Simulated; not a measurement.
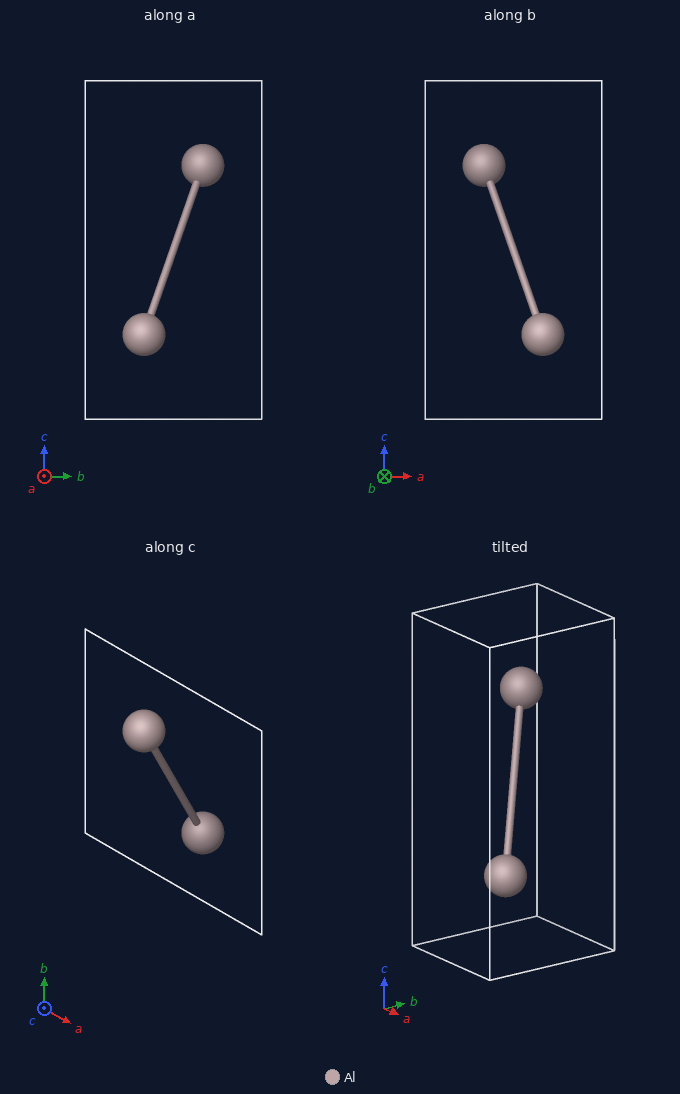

The crystal in a ball-and-stick representation, seen along the a axis, along the b axis, along the c axis and slightly off an axis. One conventional unit cell is framed, with atoms on its boundary repeated.

Lattice parameters: a = 2.8509 Å, b = 2.8509 Å, c = 4.7292 Å, α = 90.000°, β = 90.000°, γ = 120.000°.

Q: Turn the picture into a CIF in P1 with every atom of the cell.

A:
```cif
data_structure
_symmetry_space_group_name_H-M 'P 1'
_symmetry_Int_Tables_number 1
_cell_length_a 2.8509
_cell_length_b 2.8509
_cell_length_c 4.7292
_cell_angle_alpha 90.000
_cell_angle_beta 90.000
_cell_angle_gamma 120.000
_cell_volume 33.29
loop_
_atom_site_label
_atom_site_type_symbol
_atom_site_fract_x
_atom_site_fract_y
_atom_site_fract_z
_atom_site_occupancy
Al1 Al 0.3333 0.6667 0.7500 1
Al2 Al 0.6667 0.3333 0.2500 1
```

Origin of the cell: a structure type filled with this element by a generator (whether the element takes this form wasn't checked). Earlier steps of the study may have refined or changed the cell and positions. It was the input of a calculation with the program.

The PBE single point behind this (2 atoms in its input) took 56 s of wall time on one thread of Intel Xeon 6975P-C (Granite Rapids), with a peak memory of 1.5 GiB. Launch command: `dft run input.yaml --threads 1 --pin off --max-ram 3072MiB --backend cpu --events-out ev --progress --plain --runs-dir out`. The host was shared, and the program was a development build.
